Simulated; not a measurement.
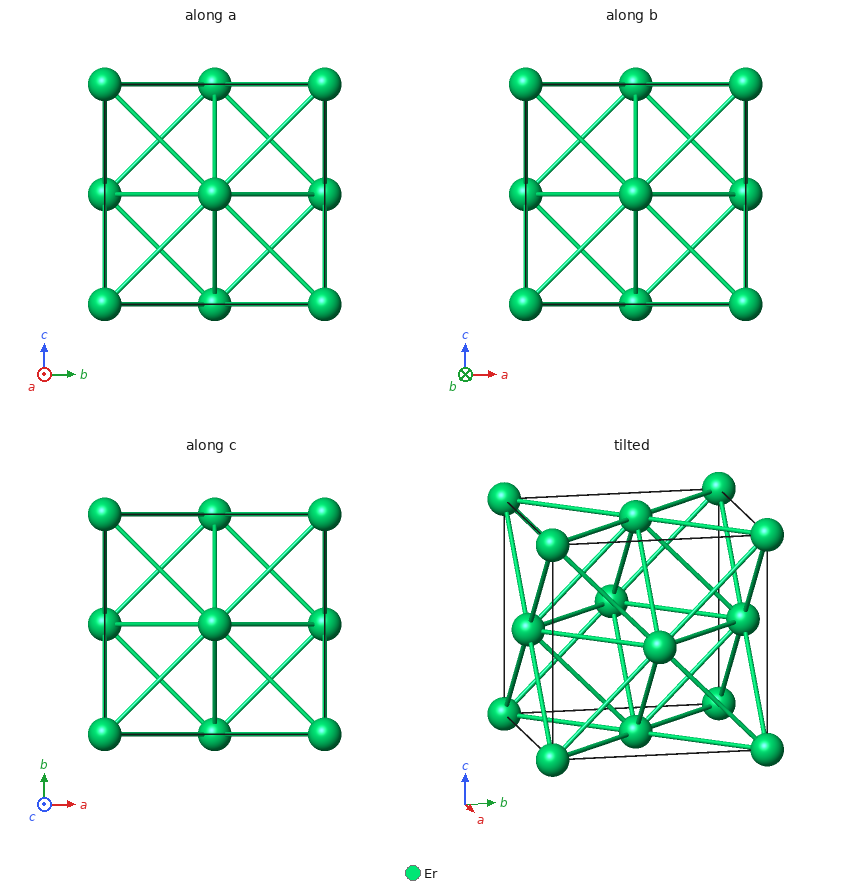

The image is a ball-and-stick drawing of a crystal, viewed along the a axis, along the b axis, along the c axis and slightly off an axis. The wireframe shows the conventional unit cell.

Lattice parameters: a = 5.1413 Å, b = 5.1413 Å, c = 5.1413 Å, α = 90.000°, β = 90.000°, γ = 90.000°.

**From the views, write a CIF in P1 with every atom of the cell.**

```cif
data_structure
_symmetry_space_group_name_H-M 'P 1'
_symmetry_Int_Tables_number 1
_cell_length_a 5.1413
_cell_length_b 5.1413
_cell_length_c 5.1413
_cell_angle_alpha 90.000
_cell_angle_beta 90.000
_cell_angle_gamma 90.000
_cell_volume 135.90
loop_
_atom_site_label
_atom_site_type_symbol
_atom_site_fract_x
_atom_site_fract_y
_atom_site_fract_z
_atom_site_occupancy
Er1 Er 0.0000 0.0000 0.0000 1
Er2 Er 0.0000 0.5000 0.5000 1
Er3 Er 0.5000 0.0000 0.5000 1
Er4 Er 0.5000 0.5000 0.0000 1
```

The structure was taken from a structure type filled with this element by a generator (whether the element takes this form wasn't checked). The cell was then strained or its atoms displaced on purpose. The program was used for an electronic-structure calculation on it.

Run time: the run behind this took 2.9 min on one thread (processor not recorded). Command: `dft run input.yaml --threads 1 --pin off --max-ram 3072MiB --backend cpu --events-out ev --progress --plain --runs-dir out`. The program was a development build.
